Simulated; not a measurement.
**Band-structure calculation of B**

System: B (P6₃/mmc, 2 atoms in the cell).
Method: DFT, PBEsol, all-electron LAPW, scalar-relativistic, no spin polarisation.

It belongs to a series of runs on one base structure; here: volume scaled by 0.4, LAPW. Figures and captions count atoms from 1; the log counts them from 0 in places.

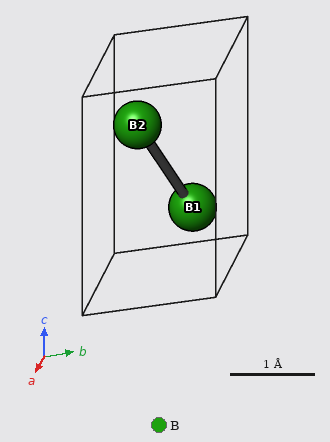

Fig. 1: The structure as given in the input (ball-and-stick view of the cell of the calculation, seen at an oblique angle; atoms are numbered from 1 in the order of the input). An atom can appear more than once, as a periodic image.

Input:
```yaml
crystal:
  lattice:
    - [1.66816985, 0.0, 0.0]
    - [-0.834084925, 1.4446774679, 0.0]
    - [0.0, 0.0, 2.9498497275]
  atoms:
    - { symbol: B, position: [0.3333333333, 0.6666666667, 0.25] }
    - { symbol: B, position: [0.6666666667, 0.3333333333, 0.75] }
kpoints:
  mp_grid: { grid: [21, 21, 11] }
  band_path:
    path:
      - [0.0, 0.0, 0.0]
      - [0.5, 0.0, 0.0]
      - [0.3333333333, 0.3333333333, 0.0]
      - [0.0, 0.0, 0.0]
      - [0.0, 0.0, 0.5]
      - [0.5, 0.0, 0.5]
      - [0.3333333333, 0.3333333333, 0.5]
      - [0.0, 0.0, 0.5]
      - [0.5, 0.0, 0.5]
    npoints: 8
scf:
  occupations: { method: fermi_dirac, width: 0.08 }
hamiltonian:
  xc: pbesol
  pseudopotentials: { kind: all_electron, lapw: { basis_error: 0.001 } }
output:
  forces: true
  stress: true
  eigenvalues: true
  populations: true
  dos: { projected: true, de: 0.2, e_range: [-14, 8] }
```

Hardware: 1 thread of Arm Neoverse V1, 24 GiB of memory available, shared host.

Run as:
```bash
dft run input.yaml --threads 1 --pin off --max-ram 2048MiB --backend cpu --events-out ev --progress --plain --runs-dir out
```

What the program printed:
```
B: projections on atomic orbitals take those of the free atom 1s2 2s2 2p1, of charge +0.00 (hamiltonian.pseudopotentials.projection_atoms)
LAPW: plane waves up to 9.840 Å⁻¹, error target 1.0e-3 eV per atom; small_component_spin mean_spin; B in spheres of 0.834 Å, 5 of its electrons in bands, Dirac shells [] (how accurate: hamiltonian.pseudopotentials.lapw.basis_error, Limitations)
Engine: dft, aarch64-unknown-linux-gnu
Pseudopotentials: kind: all_electron
Pseudopotential: B, LAPW, valence charge 5, lapw/all_electron/scalar/gaussian/B, Koelling and Harmon's equation, gaussian nucleus
Functional definition: PBEsol
  exchange = pbesol_x
  correlation = pbesol_c
Crystal: 2 atoms, lattice volume = 7.109 Å³
Basis set: ecut = 368.8797048405903 eV, 123 PW (Γ), exchange–correlation at level 2
Bands: 9, of which v1, the nominal top of the filled ones, is band 5 counted from 1 (4 counted from 0)
Symmetry: 24 space group operations
Space group: P63/mmc (ITA 194), of the structure as read, at distance tolerance 1.9e-5 Å
k-points: 288 of 4851
Non-local potential: B, projectors of the file, none
Initial density: superposition of atomic densities (chi_scale 0.1, normalization cell)
Initial wavefunctions: plane waves of lowest kinetic energy (no species holds an atomic orbital)
Functional: x = pbesol(κ = 0.804, μ = 0.12345679012345678), c = pbesol(β = 0.046)
iter 1 solved again at ethr=6.59e-4 eV; its pass at ethr=1.00e-1 eV (dr2=6.59e-2 eV) is discarded
SCF iter   1: F=—  HF=-1339.741631 eV  |F-HF|=—  |Δ(HF+E_count)|=         —  Δρ=4.49e-2  dr2=6.58e-2  ethr=6.59e-4  ⟨swp⟩=2.7  Hψ=22204  notcnv=0
preconditioner: auto → none  [metal: Δε(μ)=0.068 eV  Ē_g=22.609 eV  σ=0.080 eV  W_gap=0.21  n_scr=2 (ndim 8)  ℏωp=34.1 eV  f_vac=0.000  D(μ)=0.44/eV (n_scr^D=2)  sad-step TF]
SCF iter   2: F=—  HF=-1339.715785 eV  |F-HF|=—  |Δ(HF+E_count)|=   2.58e-2  Δρ=2.74e-2  dr2=2.47e-2  ethr=6.58e-4  ⟨swp⟩=2.0  Hψ=5924  notcnv=0
iter 3 solved again at ethr=5.48e-7 eV; its pass at ethr=2.47e-4 eV (dr2=5.48e-5 eV) is discarded
SCF iter   3: F=—  HF=-1339.703988 eV  |F-HF|=—  |Δ(HF+E_count)|=   1.18e-2  Δρ=1.30e-3  dr2=5.38e-5  ethr=5.48e-7  ⟨swp⟩=2.9  Hψ=12645  notcnv=0
SCF iter   4: F=—  HF=-1339.703972 eV  |F-HF|=—  |Δ(HF+E_count)|=   1.53e-5  Δρ=5.71e-5  dr2=8.21e-8  ethr=5.38e-7  ⟨swp⟩=2.0  Hψ=5788  notcnv=0
SCF iter   5: F=-1339.703972 eV  HF=-1339.703972 eV  |F-HF|=3.87e-10  |Δ(HF+E_count)|=   2.83e-8  Δρ=3.50e-6  dr2=2.74e-10  ethr=8.21e-10  ⟨swp⟩=2.9  Hψ=6421  notcnv=0
SCF 1 converged in 5 iterations: F = -1339.703972 eV  dr2 = 2.74e-10
NSCF: frozen V_eff on 65 k-points
SCF converged after 5 iterations
Free energy (F): -1339.703972 eV
Harris-Foulkes:  -1339.703972 eV  (|F-HF|=3.87e-10)
Internal energy: -1339.695155 eV  (E = F + TS)
E sigma→0 (E₀):  -1339.699564 eV
Entropy (-TS):   -0.008817 eV (-4.409 meV/atom)
Fermi energy:    24.710954 eV
--- Per-component energies (eV) ---
  E_band       = -516.874057
  E_kinetic    = 1376.334287
  E_xc         = -225.974806
  E_electrostatic = -2490.054636  (all electrons and nuclei)
  E_smearing   = -0.008817  (= −TS)
  E_closure    = 0.000000  (closes the sum)
  E_atoms      = -1331.710375  (free atoms, spherical and without spin; not in F)
  Σ components = -1339.703972   (vs F -1339.703972, Δ=0.00e0)
  Basis errors (estimates in eV, not in F): energy 2.9e-4 per atom: plane waves 2.8e-4 (1.6e-4 summed), levels above the bands 8.2e-83, relativity 3.8e-9, radial functions 1.4e-5, core shells 0.0e0; eigenvalues (radial functions only) 6.2e-6; not estimated: angular momenta, meshes, grids; target (lapw.basis_error) 1.0e-3; muffin-tin radii B 0.834 Å
--- Forces (eV/Å), atoms counted from 1 ---
  atom   1  B     -0.00000000    -0.00000000     0.00000000
  atom   2  B      0.00000000     0.00000000     0.00000000
  max |Σ_I F_I| component: 1.85e-17 eV/Å
--- Stress (GPa, compression-positive) ---
      334.668893       0.000000       0.000000
        0.000000     334.668893       0.000000
        0.000000       0.000000     334.595596
  P = ⅓ Tr σ = 334.6445 GPa (3346.445 kbar)
--- Band table (eV; the first three rows and the last of 288) ---
  k-point 0: bands = ["-149.3187", "-149.2841", "-1.0467", "8.5070", "16.7853", "46.1011", "47.3628", "47.3628", "50.9414"]
  k-point 1: bands = ["-149.3180", "-149.2848", "-0.9461", "7.9449", "17.5820", "45.0580", "47.4381", "47.4381", "50.8846"]
  k-point 2: bands = ["-149.3159", "-149.2868", "-0.6444", "6.6754", "19.5529", "42.4647", "47.6596", "47.6596", "50.7111"]
  k-point 287: bands = ["-149.2522", "-149.2522", "16.5666", "16.5666", "17.8084", "19.2076", "30.0013", "30.0013", "40.8239"]
--- Löwdin populations: 2 sites ---
  site symbol       q [e]
     0      B      4.9785
     1      B      4.9785
  spilling = 0.004307 (of n_electrons = 10.000000)
```

File dos.tsv:
```
# E-E_F[eV]	g_bin_mean(E)[states/eV]	N(E)
# format = dft-dos/2
# fermi_ev = 24.710954
# fermi_mp_grid = 21 21 11
# fermi_mp_shift = 0 0 0
# tetrahedron_fermi_ev = 24.773465
# g_bin_mean(E): the states in a bin one row spacing wide, centred on E, divided by that spacing. States that the method places at a single energy (under output.dos.method: tetrahedron, those of a tetrahedron whose four corners have one energy) are counted whole in the row whose bin holds that energy (on the edge of two bins, in the lower row). The sum of g_bin_mean over a run of rows, times the row spacing, is the number of states from half a spacing under the first of them to half a spacing over the last (a plain sum, not the trapezoid rule).
-14.000000	3.185940e-1	6.354201e0
-13.800000	3.139586e-1	6.417309e0
-13.600000	3.149261e-1	6.480150e0
-13.400000	3.113112e-1	6.543330e0
-13.200000	2.956109e-1	6.603692e0
-13.000000	2.944771e-1	6.662679e0
-12.800000	3.018499e-1	6.722333e0
-12.600000	2.922470e-1	6.781574e0
-12.400000	2.892645e-1	6.839928e0
-12.200000	2.910165e-1	6.897665e0
-12.000000	2.911650e-1	6.955979e0
-11.800000	2.952676e-1	7.014327e0
-11.600000	3.057612e-1	7.074334e0
-11.400000	3.286749e-1	7.137723e0
-11.200000	3.160026e-1	7.202747e0
-11.000000	3.137320e-1	7.265517e0
-10.800000	2.989118e-1	7.327950e0
-10.600000	2.784179e-1	7.384925e0
-10.400000	2.653411e-1	7.439240e0
-10.200000	2.546200e-1	7.491182e0
-10.000000	2.447203e-1	7.541194e0
-9.800000	2.382739e-1	7.589240e0
-9.600000	2.203595e-1	7.635577e0
-9.400000	2.045893e-1	7.677719e0
-9.200000	1.958074e-1	7.717848e0
-9.000000	1.850193e-1	7.755936e0
-8.800000	1.732612e-1	7.791750e0
-8.600000	1.638107e-1	7.825353e0
-8.400000	1.572146e-1	7.857497e0
-8.200000	1.474195e-1	7.888066e0
-8.000000	1.466747e-1	7.918301e0
-7.800000	9.968784e-2	7.942527e0
-7.600000	9.473795e-2	7.960997e0
-7.400000	1.073342e-1	7.981083e0
-7.200000	1.280365e-1	8.004367e0
-7.000000	1.542545e-1	8.032703e0
-6.800000	1.641307e-1	8.065049e0
-6.600000	1.631257e-1	8.097828e0
-6.400000	1.585987e-1	8.130282e0
-6.200000	1.525739e-1	8.161127e0
-6.000000	1.541658e-1	8.191663e0
-5.800000	1.579707e-1	8.223023e0
-5.600000	1.552566e-1	8.254330e0
-5.400000	1.561531e-1	8.285362e0
-5.200000	1.611172e-1	8.316999e0
-5.000000	1.668741e-1	8.349815e0
-4.800000	1.728718e-1	8.383763e0
-4.600000	1.825094e-1	8.419088e0
-4.400000	1.994899e-1	8.457205e0
-4.200000	2.180234e-1	8.498992e0
-4.000000	2.351472e-1	8.544298e0
-3.800000	2.550607e-1	8.593105e0
-3.600000	2.963273e-1	8.647808e0
-3.400000	3.579188e-1	8.711993e0
-3.200000	6.426600e-1	8.807409e0
-3.000000	6.526951e-1	8.947624e0
-2.800000	5.139994e-1	9.063481e0
-2.600000	4.347391e-1	9.156796e0
-2.400000	3.909160e-1	9.238904e0
-2.200000	3.619944e-1	9.313884e0
-2.000000	3.440627e-1	9.384272e0
-1.800000	3.331982e-1	9.451888e0
-1.600000	3.199785e-1	9.517316e0
-1.400000	3.080789e-1	9.580097e0
-1.200000	2.913416e-1	9.640315e0
-1.000000	2.806824e-1	9.697021e0
-0.800000	2.781310e-1	9.752804e0
-0.600000	2.786976e-1	9.808467e0
-0.400000	2.811516e-1	9.864338e0
-0.200000	2.900317e-1	9.921279e0
0.000000	3.084415e-1	9.980581e0
0.200000	3.160555e-1	1.004434e1
0.400000	3.063451e-1	1.010623e1
0.600000	3.015739e-1	1.016702e1
0.800000	2.971136e-1	1.022690e1
1.000000	2.924646e-1	1.028579e1
1.200000	2.904327e-1	1.034403e1
1.400000	2.932879e-1	1.040229e1
1.600000	2.996976e-1	1.046133e1
1.800000	3.144298e-1	1.052278e1
2.000000	3.528709e-1	1.058828e1
2.200000	4.243365e-1	1.066577e1
2.400000	4.161396e-1	1.075381e1
2.600000	3.712213e-1	1.083104e1
2.800000	3.505848e-1	1.090294e1
3.000000	3.358490e-1	1.097150e1
3.200000	3.227363e-1	1.103732e1
3.400000	3.144051e-1	1.110092e1
3.600000	3.079144e-1	1.116311e1
3.800000	3.173870e-1	1.122491e1
4.000000	3.212411e-1	1.128947e1
4.200000	3.199748e-1	1.135357e1
4.400000	3.208149e-1	1.141746e1
4.600000	3.254215e-1	1.148194e1
4.800000	3.503633e-1	1.155005e1
5.000000	3.110245e-1	1.161646e1
5.200000	3.026200e-1	1.167702e1
5.400000	3.235366e-1	1.174094e1
5.600000	3.089063e-1	1.180280e1
5.800000	3.271267e-1	1.186629e1
6.000000	3.270738e-1	1.193275e1
6.200000	3.236770e-1	1.199710e1
6.400000	3.286240e-1	1.206232e1
6.600000	3.327492e-1	1.212858e1
6.800000	3.343637e-1	1.219527e1
7.000000	3.373587e-1	1.226239e1
7.200000	3.475027e-1	1.233023e1
7.400000	3.710695e-1	1.240249e1
7.600000	3.837987e-1	1.247789e1
7.800000	4.153743e-1	1.255662e1
8.000000	4.132021e-1	1.264284e1
```

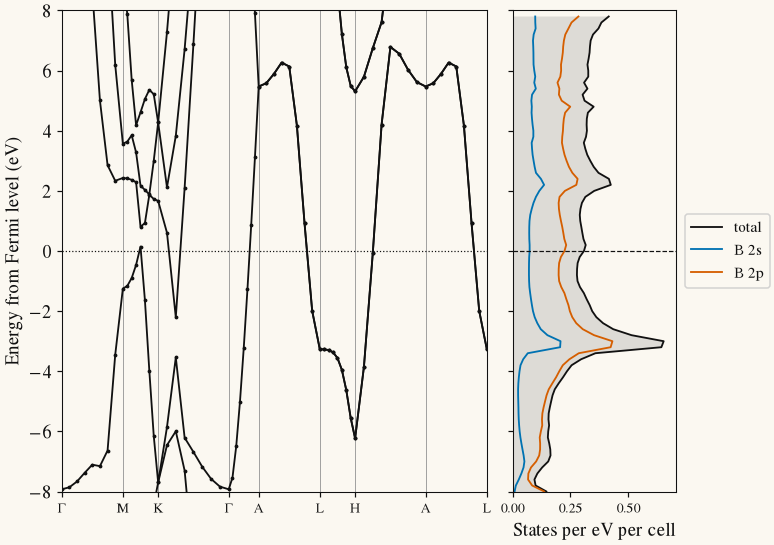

Fig. 2: Band structure along Γ–M–K–Γ–A–L–H–A–L and density of states (projected on atomic shells), with energies from the Fermi level. Bands cross the Fermi level: a metal at this level of theory.

Results in brief:

```json
{"quantity": "outcome", "value": "converged"}
{"quantity": "space group (tolerance 0.01 Å)", "value": "P6₃/mmc (194)"}
{"quantity": "electrons in bands", "value": "10"}
{"quantity": "free energy", "value": "−1339.7040 eV"}
{"quantity": "Fermi energy", "value": "24.711 eV"}
{"quantity": "pressure", "value": "334.64 GPa"}
{"quantity": "electronic character", "value": "metal"}
{"quantity": "largest force (length of the vector)", "value": "under 0.001 eV/Å"}
{"quantity": "wall time", "value": "12 s"}
{"quantity": "peak memory", "value": "0.31 GiB"}
```

Notes:

The cell is under a pressure of 335 GPa at this level, so it is not at its volume of zero pressure.
